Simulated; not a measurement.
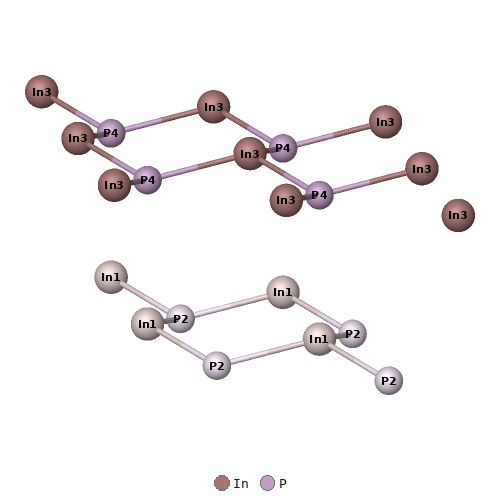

The system is a bilayer of two InP sheets of the honeycomb type (4 atoms in the cell); the picture shows the reference structure; the lower layer is drawn fainter. The upper layer of a bilayer is slid along a line and lifted, both layers rigid. The first coordinate is: slide of the upper layer along the long diagonal of the hexagonal surface cell, from P4 above In1; the second: distance between the facing planes of atoms. The grid has 9 × 6 points. Points are written as (first, second). All energies are given in J/m² relative to the lowest grid point. These are results of DFT PBE+D3(BJ), scalar-relativistic, plane waves, PAW, not measurements. Settings: cutoff 420 eV, k-mesh 9×9×1, gaussian smearing 0.05 eV, no spin polarisation.

Its coordinates:

```xyz
4
Lattice="4.2028 0.0000 0.0000 -2.1014 3.6397 0.0000 0.0000 0.0000 18.5085" Properties=species:S:1:pos:R:3 pbc="T T T"
In    0.0000    2.4265    5.0042
P     2.1014    1.2132    4.5000
In   -2.1014    3.6397    8.9685
P     0.0000    2.4265    8.4642
```

Range: slide of the upper layer along the long diagonal of the hexagonal surface cell from 0.00 to 6.47 Å; distance between the facing planes of atoms from 3.46 to 5.26 Å.

Q: Predict the map.

A: The lowest grid point is at (0.00 Å, 3.46 Å). It lies at the edge of the scanned range, so the true minimum may lie outside. The highest grid point, (2.43 Å, 5.26 Å), lies 0.309 J/m² above the lowest.

```tsv
second ↓, first →	0.00	0.81	1.62	2.43	3.24	4.04	4.85	5.66	6.47
5.26	0.301	0.303	0.307	0.309	0.307	0.305	0.304	0.304	0.302
4.66	0.248	0.254	0.268	0.275	0.269	0.260	0.258	0.257	0.252
4.26	0.191	0.205	0.236	0.252	0.238	0.218	0.212	0.212	0.201
3.98	0.137	0.161	0.214	0.243	0.219	0.184	0.173	0.172	0.153
3.73	0.077	0.114	0.201	0.249	0.209	0.151	0.134	0.132	0.102
3.46	0.000	0.057	0.202	0.289	0.216	0.119	0.092	0.088	0.039
```

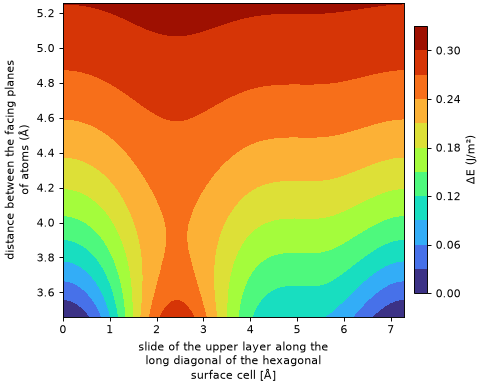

The picture shows filled contours. Between grid points the surface is interpolated.

The whole map (54 points run) took 7.2 min on 1 thread of Intel(R) Xeon(R) 6975P-C (Granite Rapids) (shared host).

PAW datasets: the set soft_1.
